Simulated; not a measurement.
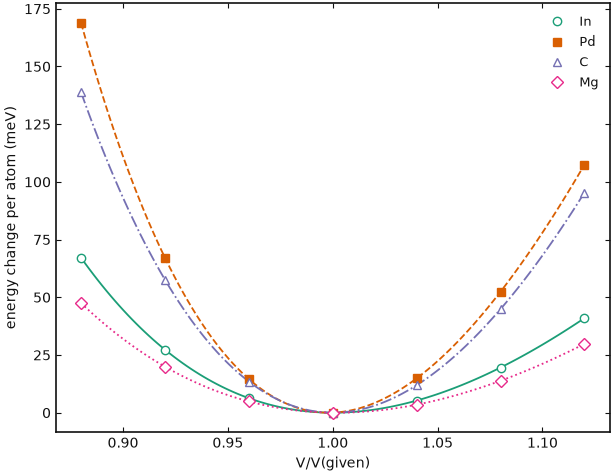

Plotted: energy change per atom against V/V(given), with one curve for each element, for C, In, Mg and Pd (all in space group P6_3/mmc (No. 194)).

Method: plane-wave DFT, scalar-relativistic PAW made under PBE with cores redone for the functional, no dispersion; the given relaxed cell is scaled uniformly, energy at zero smearing counts from the unscaled cell, pressure at the given Fermi-Dirac smearing is positive in compression. Level: PBEsol, no spin polarisation.

wave cutoff 420 eV.

Settings that differ: In: k mesh 12×12×4, smearing width 0.1 eV; Pd: k mesh 15×15×4, smearing width 0.1 eV; C: k mesh 13×13×7, smearing width 0.05 eV; Mg: k mesh 13×13×4, smearing width 0.1 eV; V(given) differs: In 25.57 Å³/atom, Pd 14.61 Å³/atom, C 5.63 Å³/atom, Mg 22.57 Å³/atom.

**Order the curves by fitted bulk modulus, smallest first.**

Mg 37, In 45, Pd 203, C 450 GPa.

Limits of the calculation: bonds stretch with the cell, so the curve is stiffer than the relaxed crystal (C).

Timing: 28 timed runs behind this (PBEsol equation of state; inputs of 4 atoms) took 0.83 to 8.4 s of wall time each (median 2.2 s), on 2 threads of various Arm Neoverse and Intel Xeon processors. The hosts were shared, and the program was a development build.
